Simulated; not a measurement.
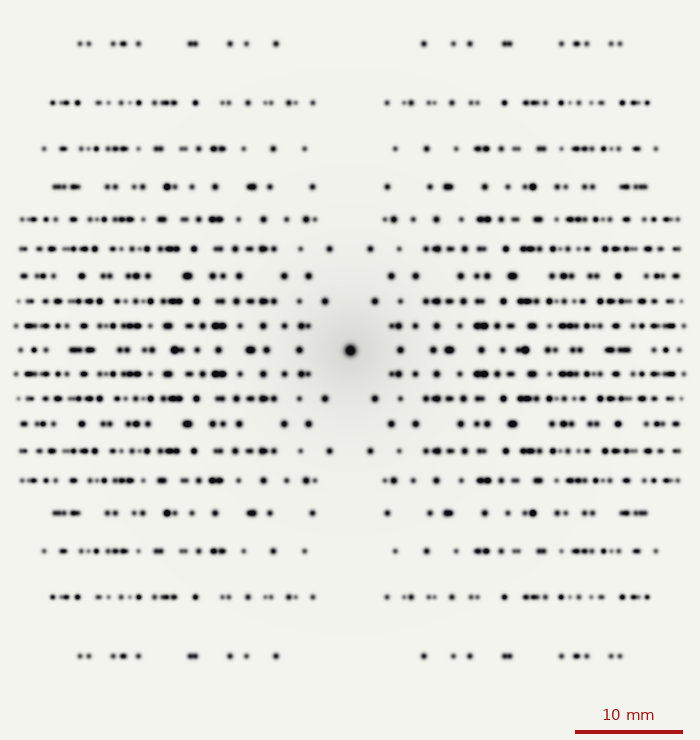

Simulated X-ray rotation photograph: Mo Kα radiation (λ = 0.7107 Å), cylindrical film of radius 28.65 mm unrolled, rotation axis vertical and normal to the beam, kinematic intensities without Lorentz or polarisation factors, the film spanning ±63° about the beam; spots down to d = 0.67 Å.

### What lattice repeat along the rotation axis do the layer lines give?

The first layer line lies 2.3 mm from the equator, so tan ν = 0.079, sin ν = 0.079 and the period is λ/sin ν = 9.02 Å. Further lines follow at 4.6, 7.0, 9.5, 12.3, 15.4, 18.9, 23.3, 28.8 mm.

The crystal is Rb, space group P6_3/mmc (No. 194), a = 5.208 Å, c = 8.588 Å (hexagonal axes). Structure: the input geometry of an electronic-structure calculation (not necessarily at equilibrium); the starting structure was generated, so it need not be a known form of this composition.

### About which axis was it rotated?

About [210] (or an equivalent direction), whose length in the conventional cell is 9.021 Å.

The calculation behind this (2 atoms in its input) took 3.3 s of wall time on 2 threads of Arm Neoverse V1. The host was shared with other jobs. The program was a development build.
